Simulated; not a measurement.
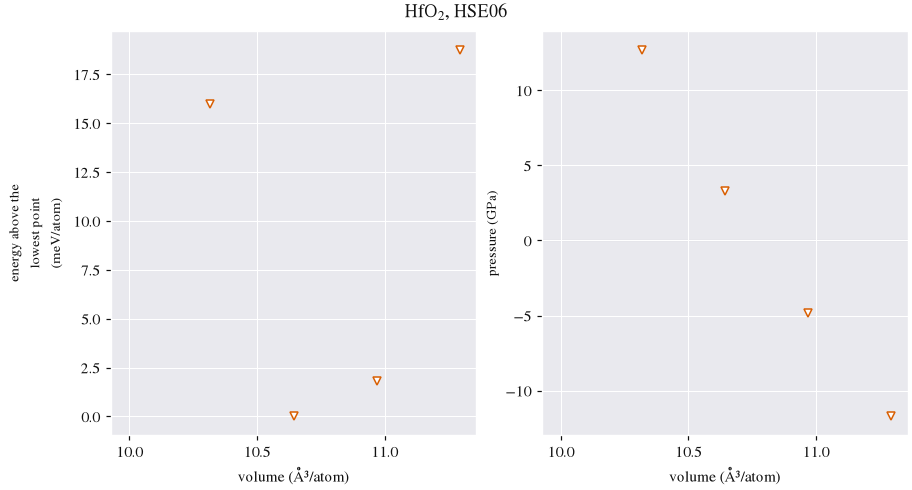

The plot gives the computed energy above the lowest point and pressure against volume for HfO₂, space group Fm-3m (No. 225) (one of a set of cubic test structures, which need not be the stable phase).

Calculation (development build): equation of state of a cubic crystal from periodic Kohn-Sham density functional theory without spin, third-order Birch-Murnaghan fit to the free energies; pressure corrected for the finite basis. Level: HSE06.

structure type fluorite; atoms in cell 3; space group number 225; lattice centring face-centred primitive; k mesh 4×4×4; occupation method Fermi–Dirac; occupation width 0.05 eV; wave cutoff 700 eV; datasets hard PAW; density tolerance 1e-10 eV; bands 23; density cutoff ratio 4; search for lower states default; exchange singularity regularized.

The point at volume 9.99 Å³/atom is left out of the plot. What does the calculation give there?

```tsv
volume (Å³/atom)	energy above the lowest point (meV/atom)	pressure (GPa)
9.99	52.8	23.8
```

Keep in mind: cubic model structure, not the ambient form; pseudopotentials made with PBE, not this functional.
